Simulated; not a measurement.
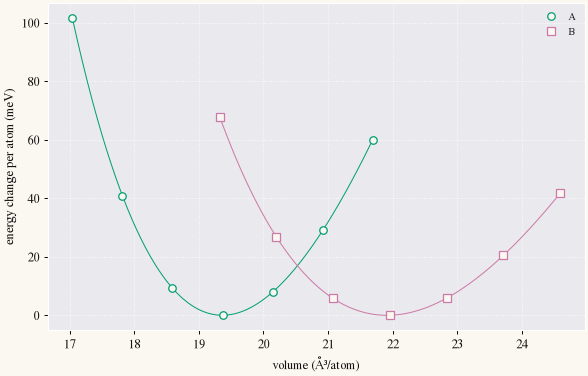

The figure compares two calculations of the energy against volume, each curve from its own zero. The first is for Ag, space group Pm-3m (No. 221).

The cell holds 1 atom.

How it was computed, with an electronic-structure code: plane-wave DFT, scalar-relativistic PAW made under PBE with cores redone for the functional, no dispersion; the given relaxed cell is scaled uniformly, energy at zero smearing counts from the unscaled cell, pressure at the given Fermi-Dirac smearing is positive in compression. Level: PBEsol, no spin polarisation.

```
       setting     value
   wave cutoff    420 eV
smearing width    0.1 eV
        k mesh  13×13×13
```

In the second, the level changes from PBEsol to RPBE, each curve being scaled from that level's own relaxed cell.

Question: Which of A and B is the second calculation, and what did the change do?

Answer: B. The equilibrium volume rises from 19.36 to 21.91 Å³/atom (+13 %) and the bulk modulus falls from 88.3 to 53.2 GPa (−40 %).

V0 and the bulk modulus come from third-order Birch–Murnaghan fits.

Wall times: PBEsol equation of state (7 runs), 0.76 to 1 s each; RPBE equation of state (7 runs), 0.83 to 1.1 s each. They ran on 2 threads of Arm Neoverse V1. The times give a sense of scale, and aren't a controlled comparison. The hosts were shared, and the program was a development build.
